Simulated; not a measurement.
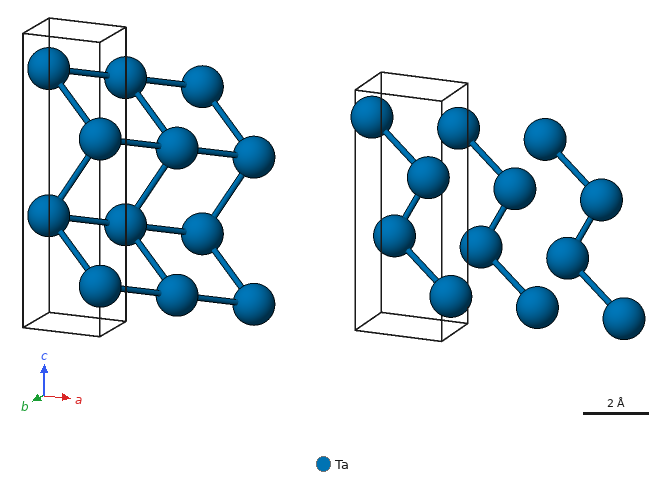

Two geometries of a crystal of Ta (built on the iodine_64 type) (coarse preliminary run), drawn at one scale. One is the start of a relaxation, the other its converged end. A ball-and-stick model of the cell of the calculation, repeated 3 × 1 × 1 with one cell outlined, seen from a free direction.

Computed with an electronic-structure code, DFT r2SCAN, scalar-relativistic, plane waves, PAW. Settings: plane-wave cutoff 500 eV; k-point mesh 6 × 6 × 2; occupations gaussian; smearing width 0.1 eV; no spin polarisation; cell and atoms relaxed; force threshold 0.04 eV/Å; at most 70 steps.

Q: Which one is relaxed?

A: The left one is the relaxed one. Case: iodine type (Cmce, No. 64). The energy falls by 1539 meV per atom in 7 accepted moves (9 points after the start). Largest force component: 7.2 eV/Å at the start, 0.0015 eV/Å at the end. Pressure: 15.95 GPa at the start and −0.10 GPa at the end. The line search rejected the trial step at point 7 of the run, counted from 0. At 1 point the geometry stayed and the basis and grid were re-selected for the new cell (energy shift of 0.6 meV per atom at most each time). The largest moves relative to the cell, 0.35 Å, are those of Ta atoms. Cell: a = b 3.347 → 2.882 Å (−13.9 %), c 7.528 → 9.222 Å (+22.5 %), γ 66.9° → 71.7°. Volume −6.3 %. Near-neighbour distances that change, for instance: Ta–Ta 2.081 → 2.857 Å, Ta–Ta 3.347 → 2.882 Å, Ta–Ta 3.691 → 3.375 Å, Ta–Ta 3.127 → 2.857 Å. Bond angles that change, for instance: Ta–Ta–Ta 81.6° → 107.6°, Ta–Ta–Ta 87.9° → 72.4°, Ta–Ta–Ta 167.0° → 180.0°. The space group (tolerance 0.01 Å) goes from Cmce (No. 64) to Fmmm (No. 69). The run took about 90 core-seconds on a shared host.

Limits of the set-up: the k-point mesh is coarse for a cell with partly filled bands.
